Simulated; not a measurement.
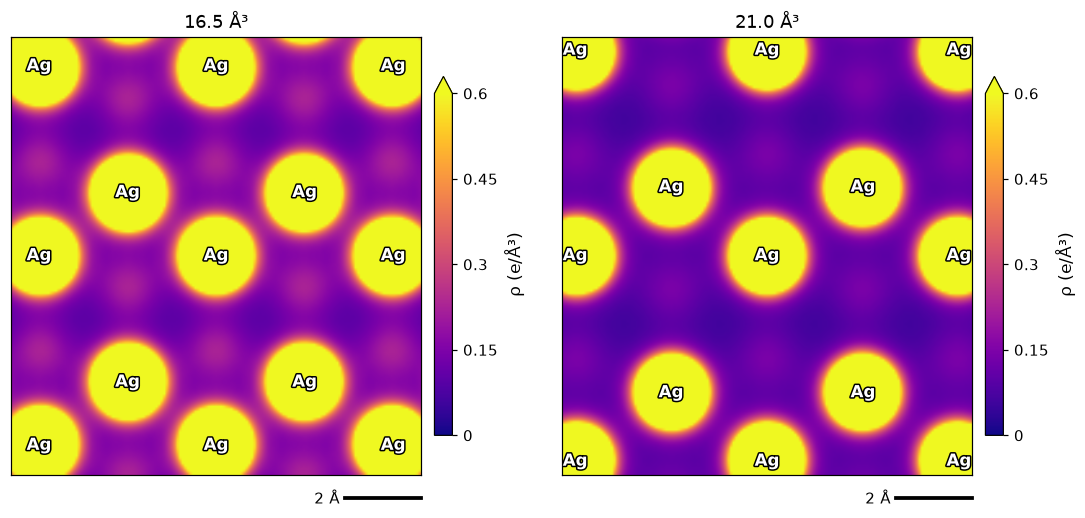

Ag. The valence electron density of cells scaled evenly to different volumes (given per atom above each panel), on the (110) plane of each (indices in the axes of the cell below), at one length scale and on one colour scale.

A generated structure, not necessarily the stable one.

The calculation used DFT, RPBE, plane waves (420 eV) with PAW, scalar-relativistic.

The largest cell:

```
CELL_PARAMETERS angstrom
3.10715 0.00000 0.00000
-1.55358 2.69087 0.00000
0.00000 0.00000 5.02467
ATOMIC_POSITIONS crystal
Ag 0.33333 0.66667 0.25000
Ag 0.66667 0.33333 0.75000
```

| volume (Å³/atom) | Ag–Ag contact in the plane (Å) | ρ at its midpoint (e/Å³) | pressure (GPa) | 
| --- | --- | --- | --- |
| 16.50 | 2.849 | 0.231 | 13.6 | 
| 17.25 | 2.891 | ? | ? | 
| 21.01 | 3.087 | 0.149 | −6.0 | 

**Estimate the missing row, and compare with the calculation.**

Over the known rows ln ρ falls by 1.84 per Å of Ag–Ag distance (the line through the two), which gives 0.214 e/Å³ at 2.891 Å; the calculation gives 0.214 e/Å³. For the pressure, a straight line in volume between the neighbouring rows gives 10.3 GPa; the calculation gives 7.8, lower because pressure rises ever faster on compression.

Timing: 3 timed runs behind this (RPBE equation of state; inputs of 2 atoms) took 2.2 to 2.7 s of wall time each, on 2 threads (processor not recorded). The program was a development build.
